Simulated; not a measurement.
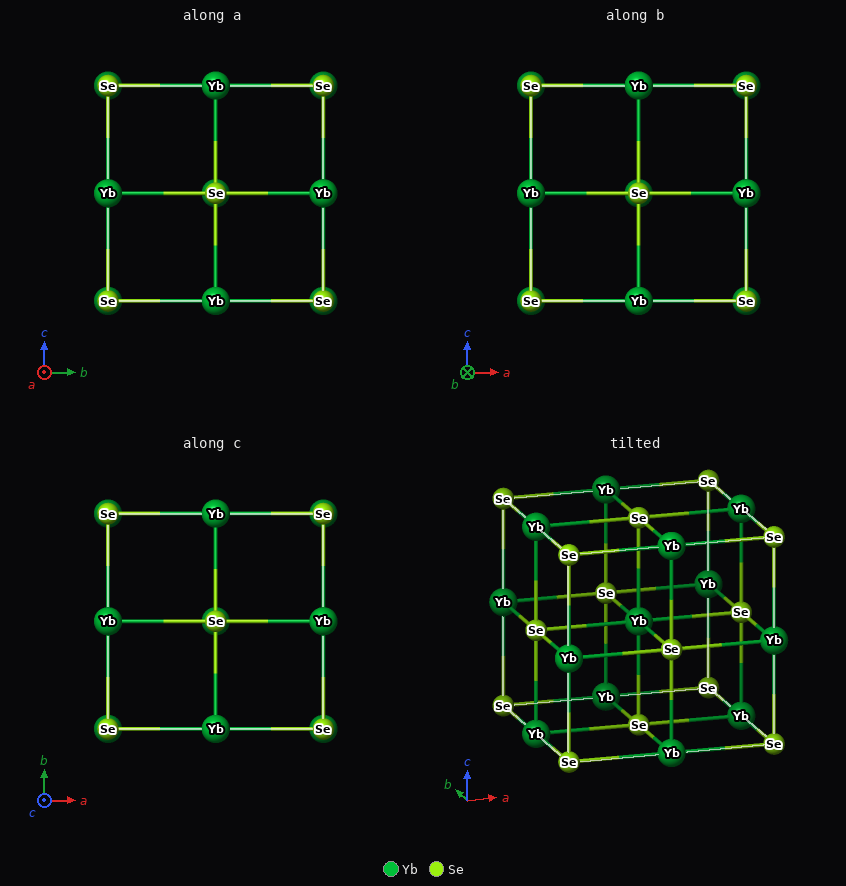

The crystal in a ball-and-stick representation, seen along the a axis, along the b axis, along the c axis and slightly off an axis. The box is the conventional unit cell; atoms on or close to its faces, edges and corners are drawn wherever they repeat.

Lattice parameters: a = 5.9337 Å, b = 5.9337 Å, c = 5.9337 Å, α = 90.000°, β = 90.000°, γ = 90.000°.

Q: Record the structure as a CIF in P1 with every atom of the cell.

A:
```cif
data_structure
_symmetry_space_group_name_H-M 'P 1'
_symmetry_Int_Tables_number 1
_cell_length_a 5.9337
_cell_length_b 5.9337
_cell_length_c 5.9337
_cell_angle_alpha 90.000
_cell_angle_beta 90.000
_cell_angle_gamma 90.000
_cell_volume 208.92
loop_
_atom_site_label
_atom_site_type_symbol
_atom_site_fract_x
_atom_site_fract_y
_atom_site_fract_z
_atom_site_occupancy
Yb1 Yb 0.5000 0.0000 0.0000 1
Se1 Se 0.0000 0.0000 0.0000 1
Yb2 Yb 0.5000 0.5000 0.5000 1
Se2 Se 0.0000 0.5000 0.5000 1
Yb3 Yb 0.0000 0.0000 0.5000 1
Se3 Se 0.5000 0.0000 0.5000 1
Yb4 Yb 0.0000 0.5000 0.0000 1
Se4 Se 0.5000 0.5000 0.0000 1
```

Origin of the cell: a structure type known for this compound. The cell was then strained or its atoms displaced on purpose. It was run through an electronic-structure code as a DFT input.

The PBE single point behind this (2 atoms in its input) took 2.2 s on 2 threads of Arm Neoverse V2, with a peak memory of 0.37 GiB. Command: `dft run input.yaml --threads 2 --pin off --max-ram 2662MiB --backend cpu --events-out ev --progress --plain --runs-dir out`. The host was shared with other jobs. The program was a development build.
